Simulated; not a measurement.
# H4C: what the fields show

```cif
data_structure
_symmetry_space_group_name_H-M 'P 1'
_symmetry_Int_Tables_number 1
_cell_length_a 4.7825
_cell_length_b 4.7825
_cell_length_c 3.8941
_cell_angle_alpha 90.000
_cell_angle_beta 90.000
_cell_angle_gamma 90.010
_cell_volume 89.07
loop_
_atom_site_label
_atom_site_type_symbol
_atom_site_fract_x
_atom_site_fract_y
_atom_site_fract_z
_atom_site_occupancy
H1 H 0.31441 0.49998 0.66188 1
H2 H 0.50002 0.68559 0.33812 1
H3 H 0.81441 0.99998 0.83812 1
H4 H 0.00002 0.18559 0.16188 1
H5 H 0.18559 0.00002 0.83812 1
H6 H 0.99998 0.81441 0.16188 1
H7 H 0.68559 0.50002 0.66188 1
H8 H 0.49998 0.31441 0.33812 1
C1 C 0.50000 0.50000 0.50000 1
C2 C 0.00000 0.00000 0.00000 1
```

Space group P4₂/nmc (the run itself found Ccce); a cell that goes back to a database of computed crystals (as listed there, or changed since), not necessarily the ambient phase; started from the Sn4Ir-68 prototype, which need not be the ambient phase.

Theory: DFT, r2SCAN+rVV10, plane waves, PAW.

The density is the valence pseudo-density of a PAW calculation; it isn't the true density close to the nuclei.

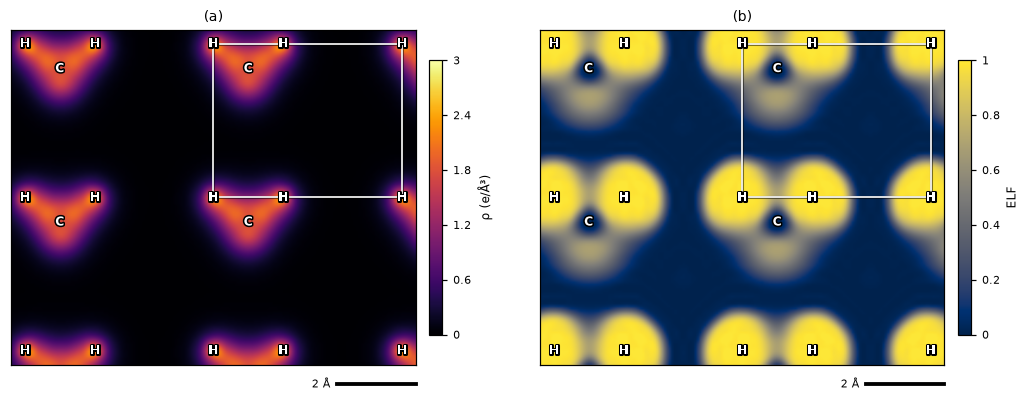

Figure 1. (a) valence electron density; (b) electron localisation function on the (010) plane of the conventional cell.

Question: Interpret the plot.

Answer: The section cuts through H and C sites.
C–H (1.09 Å): the density is about 2 e/Å³ at the midpoint; the ELF climbs to about 1 towards the hydrogen, as it does in any bond to H; an ordinary covalent bond to hydrogen.
Between the atoms the lowest density in this plane is 0.004 e/Å³.

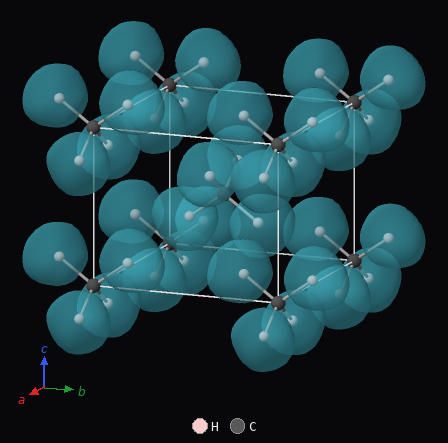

Figure 2. Isosurface of the electron localisation function at 0.8 (cyan), seen slightly off an axis. Core shells and regions of very low density are left out. Sticks mark near contacts.

Question: Identify the bonds, lone pairs and shells in this picture.

Answer: The ELF exceeds this value in eight regions around hydrogen nuclei, counted in one cell of 10 atoms. Any copies at cell faces, edges or corners count once.

Question: Does the calculation make it a metal, or give it a gap?

Answer: It is gapped, with a Kohn–Sham gap of 8.3 eV on the k-point mesh, an upper bound to the gap of this method.

The r2SCAN+rVV10 single point behind this (10 atoms in its input) took 6.8 s (wall time) on 4 threads of Arm Neoverse V1, with a peak memory of 0.64 GiB. The command was `dft run input.yaml --threads 4 --pin off --max-ram 4608MiB --backend cpu --events-out ev --progress --plain --runs-dir out`. The host was shared, and the program was a development build.
